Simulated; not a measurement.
# Mg7ZnCd2Te10: density-of-states calculation (part 1 of 2)

Mg7ZnCd2Te10 (P1, 20 atoms in the cell), computed with DFT PBE, scalar-relativistic, plane waves, PAW, no spin polarisation.

The structure was built on a prototype by a generator; it need not be a known phase. It belongs to a series of runs on one base structure; here: elements placed on the wurtzite lattice with like neighbours, relaxed.

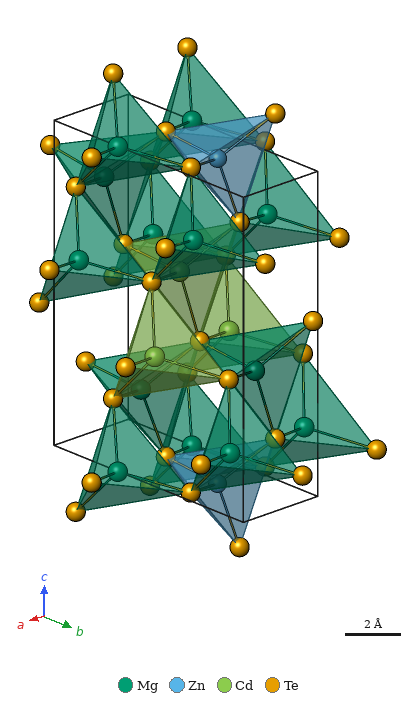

*The structure as given in the input (polyhedral view of the cell of the calculation, seen slightly off an axis; polyhedra are completed across the faces of the cell). An atom can appear more than once, as a periodic image.*

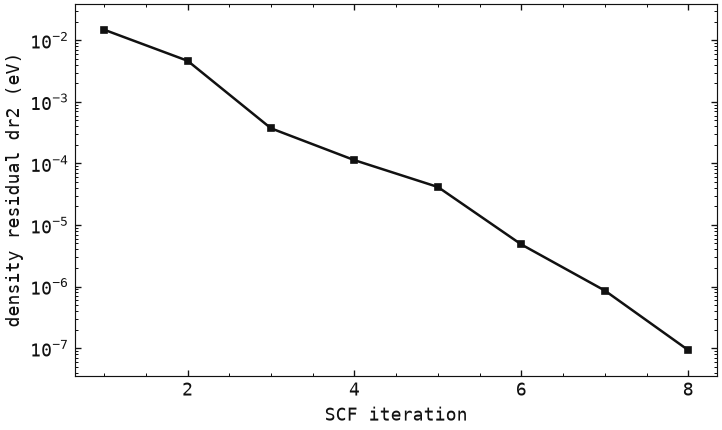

*Convergence of the self-consistent field: density residual dr2 against the SCF iteration.*

The residual falls at every step.

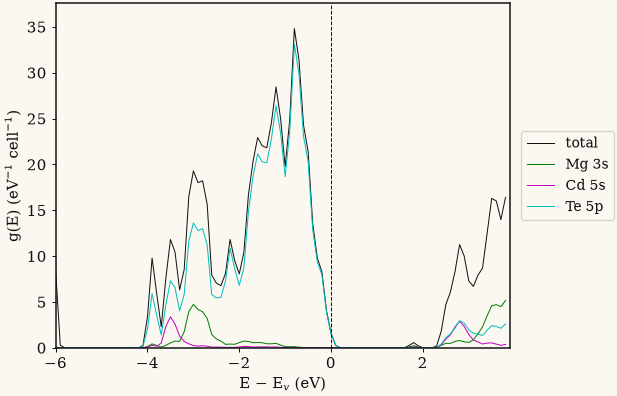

*Density of states (projected on Löwdin-orthogonalised atomic shells), with energies from the valence-band top.*

There is a gap of 1.81 eV on the k-point mesh.

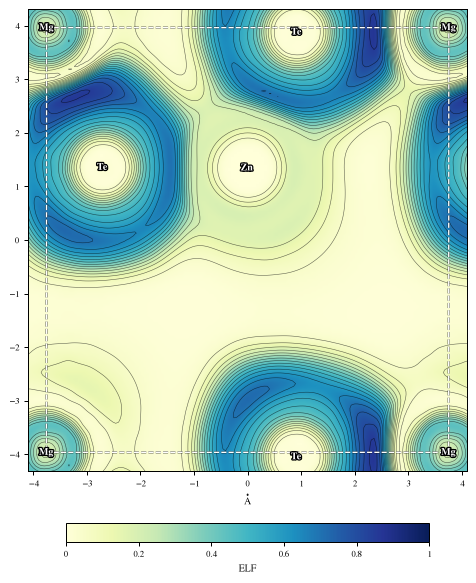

*Electron localisation function on the (001) plane of the conventional cell.*

Zn–Te (2.70 Å): the ELF is about 0.65 at the midpoint. Mg–Te (2.81 Å): the ELF is about 0.85 at the midpoint. The fields are those of the smooth PAW valence density.

These pictures come from the run below.

Input file
```yaml
crystal:
  lattice:
    - [0.001878, 0.001467, 7.509025]
    - [-0.05127, 7.927754, 0.001568]
    - [-11.493276, -3.889875, -0.003682]
  atoms:
    - { symbol: Mg, position: [0.0010523863, 0.7348351853, 0.8054507945] }
    - { symbol: Mg, position: [0.0020114096, 0.1317505448, 0.6008707747] }
    - { symbol: Mg, position: [0.0011422677, 0.3369079756, 0.9987521364] }
    - { symbol: Mg, position: [0.0019588401, 0.9299228495, 0.1966334857] }
    - { symbol: Mg, position: [0.5015075699, 0.2637993407, 0.1943122981] }
    - { symbol: Mg, position: [0.5016610309, 0.8651087852, 0.3949440521] }
    - { symbol: Mg, position: [0.5020531333, 0.0694392477, 0.8029229564] }
    - { symbol: Zn, position: [0.5013259008, 0.6681723337, 0.0007643004] }
    - { symbol: Cd, position: [0.0035173795, 0.5332228006, 0.3989800857] }
    - { symbol: Cd, position: [0.5017077263, 0.4679840939, 0.6055939716] }
    - { symbol: Te, position: [0.3780826491, 0.7361544283, 0.8113905374] }
    - { symbol: Te, position: [0.3843822801, 0.5287377877, 0.3965089874] }
    - { symbol: Te, position: [0.3767854674, 0.1231324811, 0.598483855] }
    - { symbol: Te, position: [0.3783146444, 0.3469473726, 0.9978373636] }
    - { symbol: Te, position: [0.3787560535, 0.9246738539, 0.1902557859] }
    - { symbol: Te, position: [0.8832155492, 0.4693438113, 0.6053859052] }
    - { symbol: Te, position: [0.8769055038, 0.2637810829, 0.1964786516] }
    - { symbol: Te, position: [0.8766126665, 0.8736020725, 0.3995197731] }
    - { symbol: Te, position: [0.8775285501, 0.0670651813, 0.8016685841] }
    - { symbol: Te, position: [0.8606725589, 0.6672680459, 0.0018334883] }
basis:
  ecutwfc: 420
kpoints:
  mp_grid: { grid: [3, 3, 2] }
hamiltonian:
  xc: pbe
scf:
  occupations: { method: gaussian, width: 0.02 }
  n_extra_bands: 10
output:
  forces: true
  stress: true
  eigenvalues: true
  populations: true
  dos:
    method: { smearing: { sigma: 0.1, scheme: gaussian } }
    projected: true
    de: 0.02
  write_density: true
  write_potential: true
  elf: true
  volumetric_format: npy
```

Run as:
```bash
dft run input.yaml --threads 4 --pin off --max-ram 9216MiB --backend cpu --events-out ev --progress --plain --runs-dir out
```

Log
```
scf.n_extra_bands = 10 over 141 filled bands (N_el = 282.0): the run solves 151 bands
Engine: dft, aarch64-unknown-linux-gnu
Pseudopotentials: kind: paw
Pseudopotential: Mg, paw, valence charge 10, recommended cutoff 420 eV (normal), Mg.paw
Pseudopotential: Zn, paw, valence charge 12, recommended cutoff 420 eV (normal), Zn.paw
Pseudopotential: Cd, paw, valence charge 20, recommended cutoff 420 eV (normal), Cd.paw
Pseudopotential: Te, paw, valence charge 16, recommended cutoff 420 eV (normal), Te.paw
Functional definition: PBE
  parameter kappa = 0.804
  parameter beta = 0.06672455060314922
  exchange = pbe_x(kappa = kappa, mu = beta*pi^2/3)
  correlation = pbe_c(beta = beta)
Crystal: 20 atoms, lattice volume = 685.689 Å³
Basis set: ecut = 420 eV, 13415 PW (Γ), exchange–correlation on 108×108×180 points (8 copies of the dense FFT grid, shifted against one another)
Bands: 151, of which v1, the nominal top of the filled ones, is band 141 counted from 1 (140 counted from 0)
Symmetry: 1 space group operations
Space group: P1 (ITA 1), of the structure as read, at distance tolerance 8.8e-5 Å
k-points: 10 of 18 (time reversal used)
Non-local potential: Mg, projectors of the file, l = 0: 3, l = 1: 2, l = 2: 1
Non-local potential: Zn, projectors of the file, l = 0: 2, l = 1: 2, l = 2: 3, l = 3: 1
Non-local potential: Cd, projectors of the file, l = 0: 3, l = 1: 2, l = 2: 2, l = 3: 1
Non-local potential: Te, projectors of the file, l = 0: 2, l = 1: 2, l = 2: 2, l = 3: 2
PAW form: soft (Blöchl's): semilocal exchange-correlation on the pseudo side does not see the compensation charge
PAW one-centre angular grid: Mg, 110 points (default); XC on 64 Gauss nodes
PAW one-centre angular grid: Zn, 590 points (default); XC on 64 Gauss nodes
PAW one-centre angular grid: Cd, 590 points (default); XC on 64 Gauss nodes
PAW one-centre angular grid: Te, 590 points (default); XC on 64 Gauss nodes
Initial density: superposition of atomic densities (neutral atoms: chi_scale 0, normalization atom), corrected by the library's trained network
Initial wavefunctions: pseudopotential atomic-orbital guess
Functional: x = pbe(κ = 0.804, μ = 0.2195149727645171), c = pbe(β = 0.06672455060314922)
SCF iter   1: F=—  HF=-103109.131980 eV  |F-HF|=—  |Δ(HF+E_count)|=         —  Δρ=9.58e-4  dr2=1.49e-2  ethr=1.77e-3  ⟨swp⟩=6.4  Hψ=5894  notcnv=0
preconditioner: auto → Resta (q_TF=auto, 2.353 Å⁻¹)  ε∞=4.3  [insulator: Δε(μ)=1.797 eV  Ē_g=8.131 eV  σ=0.020 eV  W_gap=1.00  n_scr=150 (ndim 8)  ℏωp=14.9 eV  f_vac=0.138  D(μ)=0.00/eV (n_scr^D=0)  ε∞_Penn≈4.3]
SCF iter   2: F=—  HF=-103109.129519 eV  |F-HF|=—  |Δ(HF+E_count)|=   2.46e-3  Δρ=5.42e-4  dr2=4.66e-3  ethr=5.29e-6  ⟨swp⟩=2.9  Hψ=3102  notcnv=0  defer=41
SCF iter   3: F=—  HF=-103109.129299 eV  |F-HF|=—  |Δ(HF+E_count)|=   2.20e-4  Δρ=2.73e-4  dr2=3.72e-4  ethr=1.65e-6  ⟨swp⟩=2.0  Hψ=2077  notcnv=0  defer=41
SCF iter   4: F=—  HF=-103109.129253 eV  |F-HF|=—  |Δ(HF+E_count)|=   4.59e-5  Δρ=1.07e-4  dr2=1.13e-4  ethr=1.32e-7  ⟨swp⟩=2.0  Hψ=1916  notcnv=0  defer=41
SCF iter   5: F=—  HF=-103109.129280 eV  |F-HF|=—  |Δ(HF+E_count)|=   2.74e-5  Δρ=7.64e-5  dr2=4.14e-5  ethr=4.01e-8  ⟨swp⟩=2.1  Hψ=2760  notcnv=0  defer=41
SCF iter   6: F=—  HF=-103109.129362 eV  |F-HF|=—  |Δ(HF+E_count)|=   8.17e-5  Δρ=2.03e-5  dr2=4.82e-6  ethr=1.47e-8  ⟨swp⟩=2.0  Hψ=2019  notcnv=0  defer=41
SCF iter   7: F=—  HF=-103109.129368 eV  |F-HF|=—  |Δ(HF+E_count)|=   5.94e-6  Δρ=1.04e-5  dr2=8.59e-7  ethr=1.71e-9  ⟨swp⟩=2.0  Hψ=2869  notcnv=0  defer=41
SCF iter   8: F=-103109.129369 eV  HF=-103109.129369 eV  |F-HF|=1.93e-7  |Δ(HF+E_count)|=   8.25e-7  Δρ=3.20e-6  dr2=9.25e-8  ethr=3.55e-11  ⟨swp⟩=12.5  Hψ=13877  notcnv=0
SCF 1 converged in 8 iterations: F = -103109.129369 eV  dr2 = 9.25e-8
  greatest PAW one-centre occupation: 1.000 electrons in one spin orbital (limit 2), on the Cd atom at site 8 (counted from 0), in its partial waves of l = 0
SCF converged after 8 iterations
Free energy (F): -103109.129369 eV
Harris-Foulkes:  -103109.129369 eV  (|F-HF|=1.93e-7)
Internal energy: -103109.129369 eV  (E = F + TS)
E sigma→0 (E₀):  -103109.129369 eV
Fermi energy:    5.805955 eV
--- Per-component energies (eV) ---
  E_band       = -6650.733993
  E_kinetic    = 3472.045047
  E_local      = -38607.643060  (includes V_loc(G=0)·N_el)
  E_nonlocal   = -1747.904157
  E_hartree    = 18758.668781
  E_xc         = -1932.827299
  E_vxc        = -1793.648969  (∫ρ·V_xc dr)
  E_paw        = -58674.560063  (= ΣΔE_a)
  E_vpaw       = -5490.925863  (= ΣTr[D̂ρ^β])
  E_aug_tail   = -0.002149  (compensation charges beyond the density's cutoff)
  E_ewald      = -24376.906469
  E_smearing   = -0.000000  (= −TS)
  E_closure    = 0.000000  (closes the sum)
  Σ components = -103109.129369   (vs F -103109.129369, Δ=0.00e0)
--- Forces (eV/Å), atoms counted from 1 ---
  atom   1  Mg     0.00661939     0.00202976    -0.00089425
  atom   2  Mg     0.00957334     0.00618945     0.00226214
  atom   3  Mg     0.01790005     0.00991626     0.00173879
  atom   4  Mg     0.02062095     0.00604360    -0.00341240
  atom   5  Mg    -0.01145937     0.00234889     0.00114342
  atom   6  Mg    -0.01249155    -0.01179020    -0.00059803
  atom   7  Mg    -0.02231087    -0.01263664     0.00466683
  atom   8  Zn    -0.02218658    -0.01109902     0.00057959
  atom   9  Cd     0.00610936     0.00748848    -0.00348471
  atom  10  Cd    -0.00552176    -0.00064342     0.00425663
  atom  11  Te     0.02787548     0.02114736    -0.00492546
  atom  12  Te    -0.00572319     0.01529563    -0.00258621
  atom  13  Te     0.02978387     0.00859117    -0.00063828
  atom  14  Te    -0.00402247     0.00520341    -0.00110073
  atom  15  Te     0.03493708    -0.02445623    -0.00035471
  atom  16  Te     0.00227161    -0.01086337     0.00275595
  atom  17  Te    -0.02648438    -0.01101779     0.00129308
  atom  18  Te    -0.01350439    -0.01790096    -0.00197697
  atom  19  Te    -0.02023962     0.01392372     0.00132563
  atom  20  Te    -0.01174821     0.00223599    -0.00000605
  max |Σ_I F_I| component: 4.43e-5 eV/Å
--- Stress (GPa, compression-positive) ---
       -0.025375       0.203283      -0.007458
        0.203283       0.094857      -0.002780
       -0.007458      -0.002780       0.000038
  P = ⅓ Tr σ = 0.0232 GPa (0.232 kbar)
--- Band table (eV; the first three rows and the last of 10) ---
```

The PBE single point behind this (20 atoms in its input) took 61 s (wall time) on 4 threads of Arm Neoverse V1, with a peak memory of 2.7 GiB. The host was shared with other jobs. The program was a development build.
